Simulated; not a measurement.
Ba (P6/mmm, No. 191): coordinates from a relaxation with DFT, BLYP, plane waves (420 eV) with PAW, scalar-relativistic; the starting structure was generated, so it need not be a known form of this composition.

```cif
data_structure
_symmetry_space_group_name_H-M 'P6/mmm'
_symmetry_Int_Tables_number 191
_cell_length_a 7.3060
_cell_length_b 7.3060
_cell_length_c 4.3584
_cell_angle_alpha 90.000
_cell_angle_beta 90.000
_cell_angle_gamma 120.000
_cell_volume 201.47
loop_
_atom_site_label
_atom_site_type_symbol
_atom_site_symmetry_multiplicity
_atom_site_Wyckoff_symbol
_atom_site_fract_x
_atom_site_fract_y
_atom_site_fract_z
_atom_site_occupancy
Ba1 Ba 1 a 0.00000 0.00000 0.00000 1
Ba2 Ba 2 d 0.33333 0.66667 0.50000 1
```

> What will a HAADF-like image along [201] show? Simulated incoherent Z contrast: every atom adds Z^1.6 spread by a probe of 1.30 Å full width; channelling and multiple scattering are left out. The speckle of an amorphous layer was added.

The columns repeat on a centred rectangular net of 2.09 × 4.22 Å (plane group c2mm). All columns are alike (Ba). The shortest distance between visible columns is 2.09 Å in projection. Along the beam the structure repeats every 15.25 Å (by the cell; the image doesn't show it).

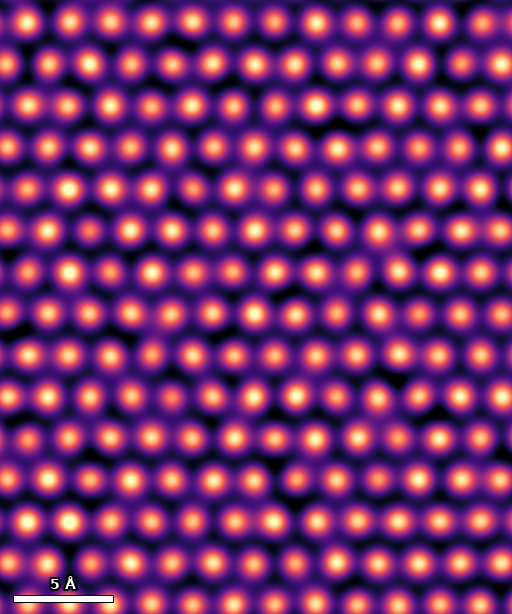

The simulated image.

Time and hardware: the BLYP relaxation behind this (3 atoms in its input) took 12 s of wall time on 2 threads of Arm Neoverse V1. Launch command: `dft run input.yaml --threads 2 --pin off --max-ram 5120MiB --backend cpu --events-out ev --progress --plain --runs-dir out`. The host was shared, so the time is rough. The program was a development build.
